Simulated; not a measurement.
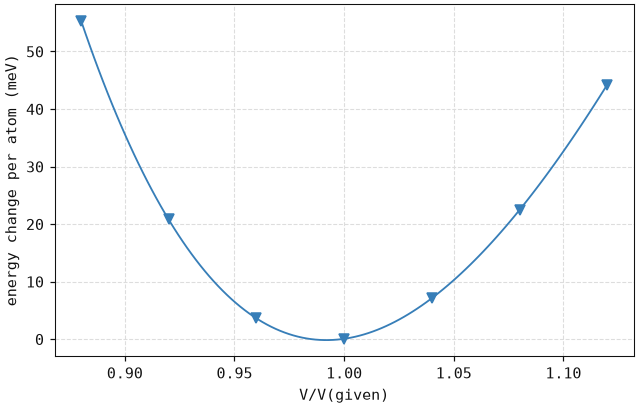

Plotted: energy change per atom against V/V(given).

How it was computed, with an electronic-structure code: plane-wave DFT, scalar-relativistic PAW made under PBE with cores redone for the functional, no dispersion; the given relaxed cell is scaled uniformly, energy at zero smearing counts from the unscaled cell, pressure at the given Fermi-Dirac smearing is positive in compression. Level: r2SCAN, no spin polarisation.

**For which of these solids was it computed?**
A. Ti, P6/mmm (No. 191), 17.0 Å³/atom
B. Nb, P6/mmm (No. 191), 18.4 Å³/atom
C. Ga, Fm-3m (No. 225), 17.9 Å³/atom
D. Ba, P6_3/mmc (No. 194), 66.4 Å³/atom

C, Ga: energy change per atom from 0.00 meV to 55.38 meV, V0 17.78 Å³/atom, B0 61.6 GPa. The others give: Nb, energy change per atom from 0 meV to 168 meV, V0 18.37 Å³/atom, B0 168 GPa; Ba, energy change per atom from 0.00 meV to 24.03 meV, V0 66.08 Å³/atom, B0 7.51 GPa; Ti, energy change per atom from 0 meV to 108 meV, V0 17 Å³/atom, B0 119 GPa.

Run times: 28 timed runs behind this (r2SCAN equation of state) took 4.3 to 31 s of wall time each (median 18 s), on one thread of Intel Xeon Platinum 8259CL (Skylake/Cascade Lake). The hosts were shared, and the program was a development build.
